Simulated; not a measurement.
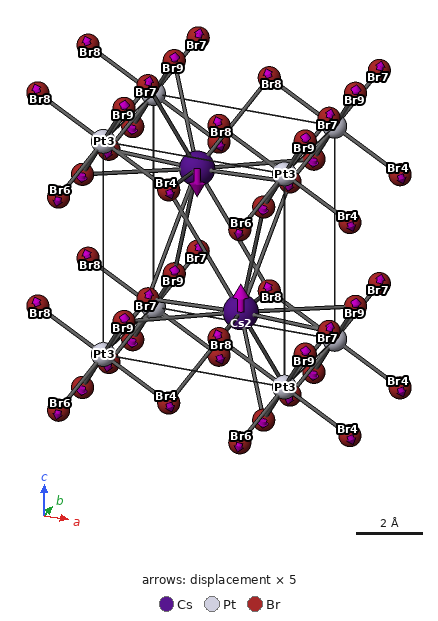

This is a relaxation of crystalline Cs2PtBr6 (built on the K2TiF6-164 type type). The starting structure is drawn; purple arrows show the displacements (the part carried along by the change of the cell is left out), magnified 5 times.

A ball-and-stick model of the cell of the calculation, seen slightly off an axis.

Theory: DFT, r2SCAN+rVV10, plane waves, PAW. Settings: plane-wave cutoff 500 eV; k-point mesh 6 × 6 × 6; occupations fermi dirac; smearing width 0.03 eV; no spin polarisation; cell and atoms relaxed; force threshold 0.01 eV/Å; at most 120 steps.

> Which element moves most?

Caesium: up to 0.18 Å, against 0.06 Å for bromine.

> What happened in the run?

The largest moves relative to the cell, 0.18 Å, are those of Cs atoms. By element the largest moves are Cs 0.18 Å, Br 0.06 Å. Pt stays in place. The drawn cell changes as follows: a = b unchanged at 7.393 Å, c 6.606 → 6.297 Å (−4.7 %); the volume changes by −4.7 %. Among the contacts that change: Br–Cs 4.318 → 3.961 Å, Br–Cs 3.673 → 3.741 Å, Br–Pt 2.476 → 2.489 Å, Br–Cs 3.699 → 3.703 Å. Among the angles between lasting bonds that change: Cs–Br–Cs 176.0° → 173.4°, Cs–Br–Pt 156.1° → 158.5°. The space group stays P-3m1 (No. 164). After 5 accepted moves (6 points after the start) the energy has fallen by 7.3 meV per atom. The largest force component goes from 0.16 to 0.0083 eV/Å. The pressure goes from 0.31 to −0.02 GPa. At 1 point the geometry stayed and the basis and grid were re-selected for the new cell (energy shift of 0.2 meV per atom at most each time). Cost: 4.9 min on 4 threads of Intel(R) Xeon(R) Processor @ 2.50GHz (Skylake/Cascade Lake) (shared host), peak memory 2 GiB.
